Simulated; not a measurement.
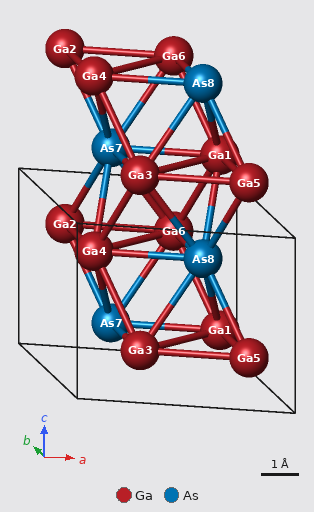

Crystalline Ga$_{3}$As (built on the Ni3Sn (D0_19)_194 type), before the relaxation. Style: ball-and-stick. Shown: the cell of the calculation, repeated 1 × 1 × 2 with one cell outlined, slightly off an axis.

Case: Ni3Sn (D0_19) type (P6_3/mmc, No. 194).

The calculation used an electronic-structure code, DFT r2SCAN, scalar-relativistic, plane waves, PAW.

Input
```yaml
crystal:
  lattice:
    - [6.1465418087, 0.0, 0.0]
    - [-3.0732709044, 5.3230613518, 0.0]
    - [0.0, 0.0, 4.9335481657]
  atoms:
    - { symbol: Ga, position: [0.833, 0.666, 0.25] }
    - { symbol: Ga, position: [0.167, 0.833, 0.75] }
    - { symbol: Ga, position: [0.334, 0.167, 0.25] }
    - { symbol: Ga, position: [0.167, 0.334, 0.75] }
    - { symbol: Ga, position: [0.833, 0.167, 0.25] }
    - { symbol: Ga, position: [0.666, 0.833, 0.75] }
    - { symbol: As, position: [0.3333333333, 0.6666666667, 0.25] }
    - { symbol: As, position: [0.6666666667, 0.3333333333, 0.75] }
basis:
  ecutwfc: 500
kpoints:
  mp_grid: { grid: [6, 6, 8] }
hamiltonian:
  xc: r2scan
scf:
  occupations: { method: gaussian, width: 0.1 }
output:
  forces: true
  stress: true
  eigenvalues: true
relax:
  adjacent_minimum: "off"
  f_tol: 0.01
  max_steps: 80
  cell: { stress_tol: 0.05 }
```

Command:
```bash
dft run input.yaml --threads 1 --pin off --max-ram 3072MiB --backend cpu --events-out ev --progress --plain --runs-dir out
```

Q: Where does the relaxation end?

A: The atoms keep their places relative to the cell (all moves are under 0.005 Å). Cell: a = b 6.147 → 5.838 Å (−5.0 %), c 4.934 → 5.049 Å (+2.3 %). Volume −7.7 %. Near-neighbour distances that change, for instance: Ga1–Ga3 3.079 → 2.923 Å, Ga1–As7 3.073 → 2.919 Å, Ga1–Ga3 (another image) 3.067 → 2.915 Å, Ga1–Ga2 3.041 → 3.036 Å. Among the angles between lasting bonds that change: Ga3–Ga4–Ga3 108.4° → 112.5°, Ga3–Ga4–Ga5 60.8° → 57.5°. The space group stays P6_3/mmc (No. 194). The energy falls by 17.1 meV per atom in 10 accepted moves (12 points after the start). Largest force component: 0.03 eV/Å at the start, 0.0014 eV/Å at the end. Pressure: −3.31 GPa at the start and −0.03 GPa at the end. The line search rejected the trial step at point 9 of the run, counted from 0. At 1 point the geometry stayed and the basis and grid were re-selected for the new cell (energy shift of 0.3 meV per atom at most each time). The run took 11 min on 1 thread of Arm Neoverse V2, with other jobs on the host, peak memory 0.94 GiB.

Final geometry:

```xyz
8
Lattice="5.8385 0.0000 0.0000 -2.9192 5.0563 0.0000 0.0000 0.0000 5.0485" Properties=species:S:1:pos:R:3 pbc="T T T"
Ga    2.9192    3.3686    1.2621
Ga   -1.4577    4.2124    3.7864
Ga    1.4616    0.8438    1.2621
Ga    0.0000    1.6877    3.7864
Ga    4.3769    0.8438    1.2621
Ga    1.4577    4.2124    3.7864
As    0.0000    3.3708    1.2621
As    2.9192    1.6854    3.7864
```

After the run, drawn alike:

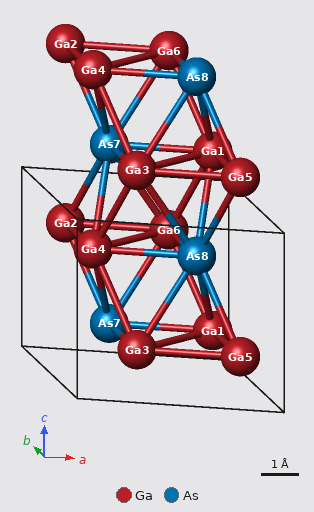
